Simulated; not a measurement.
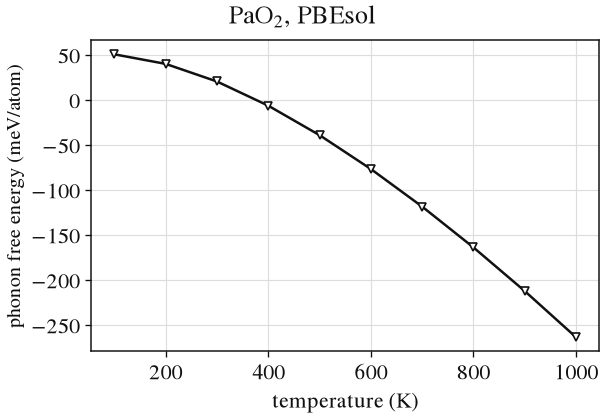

Figure. Phonon free energy against temperature for PaO₂, space group Fm-3m (No. 225) (cell built by us, not taken from a database).

The phonon free energy falls from 51 meV/atom at temperature 100 K to −263 meV/atom at 1000 K. The zero point phonon energy is 52.8 meV/atom.

How it was computed, with an electronic-structure code: plane-wave density functional theory, PAW datasets, Gaussian smearing 0.05 eV: harmonic lattice thermodynamics at fixed volume from displacements in the supercell given. Level: PBEsol, collinear spin, no spin-orbit coupling. The state reached is without moments.

- PAW set: soft_2
- wave cutoff: 420 eV
- symmetry use: detected
- k mesh of unit cell: 10×10×10
- supercell: (2, 2, 2)

Starting cell:
```
Pa O
1.0
     0.00000    2.70108    2.70108
     2.70108    0.00000    2.70108
     2.70108    2.70108    0.00000
Pa O
1 2
Direct
  0.00000 0.00000 0.00000
  0.25000 0.25000 0.25000
  0.75000 0.75000 0.75000
```

Limits of the calculation: a metal or a gap under 0.1 eV, low and unstable modes depend on mesh and smearing.

Run time: the PBEsol phonon run behind this took 80 s of wall time on 4 threads (processor not recorded). Launch command: `dft run input.yaml --threads 4 --pin off --max-ram 8192MiB --backend cpu --events-out ev --progress --plain --runs-dir out`. The program was a development build.
